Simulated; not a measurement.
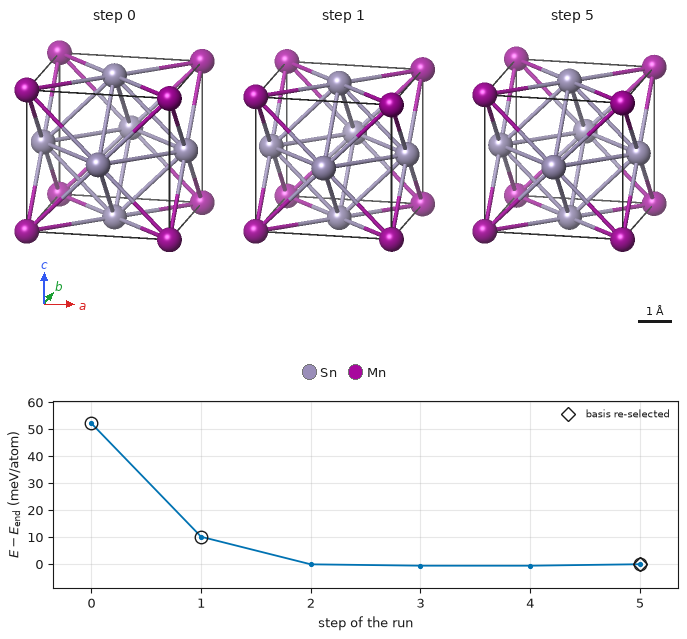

Frames of a relaxation of a crystal of MnSn₃ (built on the Cu3Au (L1 type), marked on the history of the run. A ball-and-stick model of the cell of the calculation, seen slightly off an axis.

Case: no spin polarisation.

All numbers below come from DFT PBEsol, scalar-relativistic, plane waves, PAW. (plane-wave cutoff 420 eV; k-point mesh 10 × 10 × 10; occupations gaussian; smearing width 0.1 eV; no spin polarisation; cell and atoms relaxed; force threshold 0.01 eV/Å; at most 60 steps)

**What happens along the run?**

The energy falls by 52.2 meV per atom in 4 accepted moves (5 points after the start). All forces vanish by symmetry, so only the cell relaxes. The pressure goes from −6.59 to −0.01 GPa. At 1 point the geometry stayed and the basis and grid were re-selected for the new cell (energy shift of 0.5 meV per atom at most each time). The atoms keep their places relative to the cell (all moves are under 0.005 Å). Cell: a = b = c 4.514 → 4.359 Å (−3.4 %). Volume −10.0 %. Among the contacts that change: Mn–Sn 3.192 → 3.082 Å, Sn–Sn 3.192 → 3.082 Å. The space group stays Pm-3m (No. 221). The run took 67 s on 1 thread of Arm Neoverse V1, on a shared host, peak memory 0.43 GiB. Energy changes below include the shifts from bases selected anew. From step 0 to 1: volume −13.9 %, energy −42.1 meV per atom. From step 1 to 5: volume +4.6 %, energy −10.2 meV per atom.

```json
{"step": "0", "E − E(0), meV/atom": "0.00", "pressure, GPa": "-6.59", "volume, Å³/atom": "22.998", "note": ""}
{"step": "1", "E − E(0), meV/atom": "-42.06", "pressure, GPa": "4.04", "volume, Å³/atom": "19.796", "note": ""}
{"step": "2", "E − E(0), meV/atom": "-52.28", "pressure, GPa": "-0.74", "volume, Å³/atom": "20.902", "note": ""}
{"step": "3", "E − E(0), meV/atom": "-52.79", "pressure, GPa": "-0.06", "volume, Å³/atom": "20.722", "note": ""}
{"step": "4", "E − E(0), meV/atom": "-52.79", "pressure, GPa": "0.00", "volume, Å³/atom": "20.706", "note": ""}
{"step": "5", "E − E(0), meV/atom": "-52.25", "pressure, GPa": "-0.01", "volume, Å³/atom": "20.706", "note": "same geometry, new basis"}
```

Limits of the set-up: an element that often carries a moment was run without spin polarisation.
